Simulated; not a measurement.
# What a change does: geometry relaxation on AgAu

System: AgAu (Fm-3m, 2 atoms in the cell).
Method of run A: Kohn-Sham DFT of a periodic cell, PBEsol0, built-in PAW, no spin polarisation.

The structure was made by swapping elements on the sites of another compound; it need not be a known phase. Text and figures count atoms from 1; the logs count them from 0 in places.

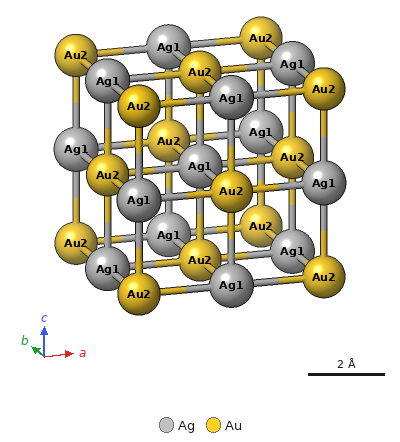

The structure as given in the input (ball-and-stick view of the cell 4 times as large as that of the calculation, set on its symmetry axes, seen slightly off an axis; atoms are numbered from 1 in the order of the input). An atom can appear more than once, as a periodic image. Near neighbours in the periodic cell (some may lie outside the picture): Ag has 6 Au at 2.58 Å; Au has 6 Ag at 2.58 Å.

The input, run A:
```yaml
crystal:
  lattice:
    - [0.0, 2.58377713, 2.58377713]
    - [2.58377713, 0.0, 2.58377713]
    - [2.58377713, 2.58377713, 0.0]
  atoms:
    - { symbol: Ag, position: [0.5, 0.5, 0.5] }
    - { symbol: Au, position: [0.0, 0.0, 0.0] }
hamiltonian:
  xc: { exchange: pbesol, correlation: pbesol, exx: { coeff: 0.25 } }
  pseudopotentials: { kind: paw }
kpoints:
  mp_grid: { grid: [5, 5, 5] }
scf:
  occupations: { method: fermi_dirac, width: 0.05 }
output:
  forces: true
  stress: true
  eigenvalues: true
relax:
  f_tol: 0.01
  max_steps: 40
  cell: { stress_tol: 0.05 }
```

Hardware: 1 × NVIDIA H100 80GB HBM3, 2 threads of AMD EPYC (Zen 3), 264 GiB of memory available, shared host.

Output, shortened to warnings, some set-up lines, iterations and results (run A):
```
Basis set: ecut = 420 eV, 645 PW (Γ), exchange–correlation on 50×50×50 points (8 copies of the dense FFT grid, shifted against one another)
Symmetry: 48 space group operations
k-points: 10 of 125
Initial density: superposition of atomic densities (neutral atoms: chi_scale 0, normalization atom), corrected by the library's trained network
[...]
SCF iter   1: F=—  HF=-20528.443647 eV  |F-HF|=—  |Δ(HF+E_count)|=         —  Δρ=1.12e-2  dr2=4.27e-2  ethr=1.77e-3  ⟨swp⟩=7.1  Hψ=925  notcnv=0
SCF iter   2: F=—  HF=-20528.432729 eV  |F-HF|=—  |Δ(HF+E_count)|=   1.09e-2  Δρ=3.20e-3  dr2=3.67e-3  ethr=9.69e-6  ⟨swp⟩=2.0  Hψ=946  notcnv=0
SCF iter   3: F=—  HF=-20528.431774 eV  |F-HF|=—  |Δ(HF+E_count)|=   9.54e-4  Δρ=8.93e-4  dr2=1.66e-4  ethr=9.66e-6  ⟨swp⟩=3.0  Hψ=491  notcnv=0
SCF iter   4: F=—  HF=-20528.431797 eV  |F-HF|=—  |Δ(HF+E_count)|=   2.25e-5  Δρ=2.68e-4  dr2=2.05e-5  ethr=4.37e-7  ⟨swp⟩=3.0  Hψ=479  notcnv=0
SCF iter   5: F=—  HF=-20528.431797 eV  |F-HF|=—  |Δ(HF+E_count)|=   3.63e-7  Δρ=4.30e-5  dr2=3.34e-7  ethr=5.40e-8  ⟨swp⟩=3.0  Hψ=495  notcnv=0
[... 145 lines ...]
SCF 22 converged in 2 iterations: F = -20590.103518 eV  dr2 = 1.12e-13
SCF iter   1: F=—  HF=-20590.103518 eV  |F-HF|=—  |Δ(HF+E_count)|=         —  Δρ=2.80e-8  dr2=9.65e-14  ethr=1.73e-12 (applied; sched 1.00e-12)  ⟨swp⟩=11.4  Hψ=744  notcnv=0
SCF iter   2: F=-20590.103518 eV  HF=-20590.103518 eV  |F-HF|=7.28e-12  |Δ(HF+E_count)|=    0.00e0  Δρ=1.39e-8  dr2=2.48e-14  ethr=1.00e-12  ⟨swp⟩=2.0  Hψ=422  notcnv=0
SCF 23 converged in 2 iterations: F = -20590.103518 eV  dr2 = 2.48e-14
relax step   7: F+E_penalty+E_count = -20590.10351826 eV  Δ(F+E_penalty+E_count) = +3.638e-12 eV  max|allowed force component| = 1.669e-26 eV/Å  Δτ_max = 0.0000 Å  P = +0.002 …
basis re-selected at this cell: Δ(F+E_penalty+E_count) = +3.638e-12 eV, ΔP = +0.001 GPa vs the last step (what re-selecting the basis moved, of the pressure what is left beyond the Pulay correction that the steps carried, after the strain that the cell walked since its last selection, with what the …
hybrid SCF converged: 2 outer / 4 inner (+0 warm-up), last move |dexx| = 5.68e-14 eV, tail = 7.77e-14 eV
Stability not checked: this state was not tested for a lower state beside it, because the functional holds exact exchange (a hybrid, or Hartree-Fock), whose exchange loop this test does not read (fock_operator; see scf.lower_state_search)
Free energy (F): -20590.103518 eV
Frozen-core exchange: fock
Harris-Foulkes:  -20590.103518 eV  (|F-HF|=7.28e-12)
Internal energy: -20590.090199 eV  (E = F + TS)
E sigma→0 (E₀):  -20590.096859 eV
Entropy (-TS):   -0.013320 eV (-6.660 meV/atom)
Fermi energy:    15.219994 eV
--- Per-component energies (eV) ---
  E_band       = -670.762421
  E_kinetic    = 1135.576524
  E_local      = -4545.301839  (includes V_loc(G=0)·N_el)
  E_nonlocal   = 163.949055
  E_hartree    = 1990.246459
  E_xc         = -316.133461
  E_vxc        = -391.428031  (∫ρ·V_xc dr)
  E_exx        = -166.418404  (= α·E_x^exact, valence–valence)
  E_paw        = -13390.596191  (= ΣΔE_a)
  E_vpaw       = -681.215939  (= ΣTr[D̂ρ^β])
  E_aug_tail   = 0.001694  (compensation charges beyond the density's cutoff)
  E_ewald      = -5459.387694
  E_core_change = -2.026341  (= ΣΔE_core)
  E_smearing   = -0.013320  (= −TS)
  E_closure    = -0.000000  (closes the sum)
  Σ components = -20590.103518   (vs F -20590.103518, Δ=0.00e0)
--- Forces (eV/Å), atoms counted from 1 ---
  atom   1  Ag    -0.00000000    -0.00000000     0.00000000
  atom   2  Au     0.00000000    -0.00000000     0.00000000
  max |Σ_I F_I| component: 1.18e-26 eV/Å
--- Stress (GPa, compression-positive) ---
        0.001692       0.000000       0.000000
        0.000000       0.001692       0.000000
        0.000000       0.000000       0.001692
  P = ⅓ Tr σ = 0.0017 GPa (0.017 kbar)
--- Relaxed structure (5 steps of the walk, 5 accepted, 2 SCFs on fresh bases) ---
  F+E_penalty+E_count = -20590.10351826 eV   max|allowed force component| = 1.669e-26 eV/Å   (the final SCF, on the basis selected at the relaxed cell)
  cell:  # Å, volume = 39.4357 Å³
[...]
```

Run B used a changed input.

The two runs side by side:

| quantity | run A | run B |
| --- | --- | --- |
| outcome | converged | converged |
| free energy per atom (eV) | −10295.0518 | −10370.9787 |
| energy per atom, smearing taken to zero (eV) | −10295.0484 | −10370.9754 |
| gap on the mesh (eV) | 0.00 | 0.00 |
| pressure (GPa) | 0.00 | 0.00 |
| volume per atom (Å³) | 19.72 | 20.69 |
| largest force (eV/Å) | 0.000 | 0.000 |
| irreducible k-points | 10 | 10 |
| wall time (shared host) | 49 s | 47 s |

Which change of the input explains these differences?

The change (lines with − go, lines with + come):
```diff
-  xc: { exchange: pbesol, correlation: pbesol, exx: { coeff: 0.25 } }
+  xc: pbe0
```

The total energies belong to different methods, so their difference says nothing on which is more stable or more accurate. The volume per atom goes from 19.72 to 20.69 Å³.

Output, shortened to warnings, some set-up lines, iterations and results (run B):
```
Basis set: ecut = 420 eV, 645 PW (Γ), exchange–correlation on 50×50×50 points (8 copies of the dense FFT grid, shifted against one another)
Symmetry: 48 space group operations
k-points: 10 of 125
Initial density: superposition of atomic densities (neutral atoms: chi_scale 0, normalization atom), corrected by the library's trained network
[...]
SCF iter   1: F=—  HF=-20738.859495 eV  |F-HF|=—  |Δ(HF+E_count)|=         —  Δρ=4.17e-3  dr2=3.83e-3  ethr=1.77e-3  ⟨swp⟩=7.2  Hψ=928  notcnv=0
SCF iter   2: F=—  HF=-20738.859566 eV  |F-HF|=—  |Δ(HF+E_count)|=   7.17e-5  Δρ=2.93e-3  dr2=2.24e-3  ethr=1.01e-5  ⟨swp⟩=3.8  Hψ=649  notcnv=0  defer=2
SCF iter   3: F=—  HF=-20738.859094 eV  |F-HF|=—  |Δ(HF+E_count)|=   4.72e-4  Δρ=1.26e-3  dr2=1.61e-4  ethr=4.24e-7  ⟨swp⟩=2.0  Hψ=922  notcnv=0
SCF iter   4: F=—  HF=-20738.859145 eV  |F-HF|=—  |Δ(HF+E_count)|=   5.04e-5  Δρ=3.62e-4  dr2=2.69e-5  ethr=4.24e-7  ⟨swp⟩=3.0  Hψ=466  notcnv=0
SCF iter   5: F=—  HF=-20738.859145 eV  |F-HF|=—  |Δ(HF+E_count)|=   5.41e-7  Δρ=6.18e-5  dr2=8.24e-7  ethr=7.08e-8  ⟨swp⟩=3.0  Hψ=526  notcnv=0
[... 155 lines ...]
SCF 23 converged in 2 iterations: F = -20741.957460 eV  dr2 = 1.10e-13
SCF iter   1: F=—  HF=-20741.957460 eV  |F-HF|=—  |Δ(HF+E_count)|=         —  Δρ=2.94e-8  dr2=1.55e-13  ethr=1.70e-12 (applied; sched 1.00e-12)  ⟨swp⟩=10.9  Hψ=729  notcnv=0
SCF iter   2: F=-20741.957460 eV  HF=-20741.957460 eV  |F-HF|=0.00e0  |Δ(HF+E_count)|=    0.00e0  Δρ=1.36e-8  dr2=2.18e-14  ethr=1.00e-12  ⟨swp⟩=2.0  Hψ=421  notcnv=0
SCF 24 converged in 2 iterations: F = -20741.957460 eV  dr2 = 2.18e-14
relax step   7: F+E_penalty+E_count = -20741.95745962 eV  Δ(F+E_penalty+E_count) = +0.000e0 eV  max|allowed force component| = 5.924e-27 eV/Å  Δτ_max = 0.0000 Å  P = -0.002 …
basis re-selected at this cell: Δ(F+E_penalty+E_count) = +0.000e0 eV, ΔP = +0.001 GPa vs the last step (what re-selecting the basis moved, of the pressure what is left beyond the Pulay correction that the steps carried, after the strain that the cell walked since its last selection, with what the …
hybrid SCF converged: 2 outer / 4 inner (+0 warm-up), last move |dexx| = 0.00e0 eV, tail = 6.26e-14 eV
Stability not checked: this state was not tested for a lower state beside it, because the functional holds exact exchange (a hybrid, or Hartree-Fock), whose exchange loop this test does not read (fock_operator; see scf.lower_state_search)
Free energy (F): -20741.957460 eV
Frozen-core exchange: fock
Harris-Foulkes:  -20741.957460 eV  (|F-HF|=0.00e0)
Internal energy: -20741.944147 eV  (E = F + TS)
E sigma→0 (E₀):  -20741.950803 eV
Entropy (-TS):   -0.013313 eV (-6.656 meV/atom)
Fermi energy:    14.408329 eV
--- Per-component energies (eV) ---
  E_band       = -698.340999
  E_kinetic    = 1134.888373
  E_local      = -4682.532792  (includes V_loc(G=0)·N_el)
  E_nonlocal   = 157.765319
  E_hartree    = 2047.650208
  E_xc         = -317.341482
  E_vxc        = -391.560568  (∫ρ·V_xc dr)
  E_exx        = -166.428245  (= α·E_x^exact, valence–valence)
  E_paw        = -13541.277153  (= ΣΔE_a)
  E_vpaw       = -679.346940  (= ΣTr[D̂ρ^β])
  E_aug_tail   = 0.001679  (compensation charges beyond the density's cutoff)
  E_ewald      = -5372.164107
  E_core_change = -2.505946  (= ΣΔE_core)
  E_smearing   = -0.013313  (= −TS)
  E_closure    = -0.000000  (closes the sum)
  Σ components = -20741.957460   (vs F -20741.957460, Δ=0.00e0)
--- Forces (eV/Å), atoms counted from 1 ---
  atom   1  Ag     0.00000000    -0.00000000     0.00000000
  atom   2  Au     0.00000000    -0.00000000    -0.00000000
  max |Σ_I F_I| component: 2.32e-26 eV/Å
--- Stress (GPa, compression-positive) ---
       -0.001537       0.000000       0.000000
        0.000000      -0.001537       0.000000
        0.000000       0.000000      -0.001537
  P = ⅓ Tr σ = -0.0015 GPa (-0.015 kbar)
--- Relaxed structure (5 steps of the walk, 5 accepted, 2 SCFs on fresh bases) ---
  F+E_penalty+E_count = -20741.95745962 eV   max|allowed force component| = 5.924e-27 eV/Å   (the final SCF, on the basis selected at the relaxed cell)
  cell:  # Å, volume = 41.3879 Å³
[...]
```

For both runs: Spin–orbit coupling is left out, which matters for Au.
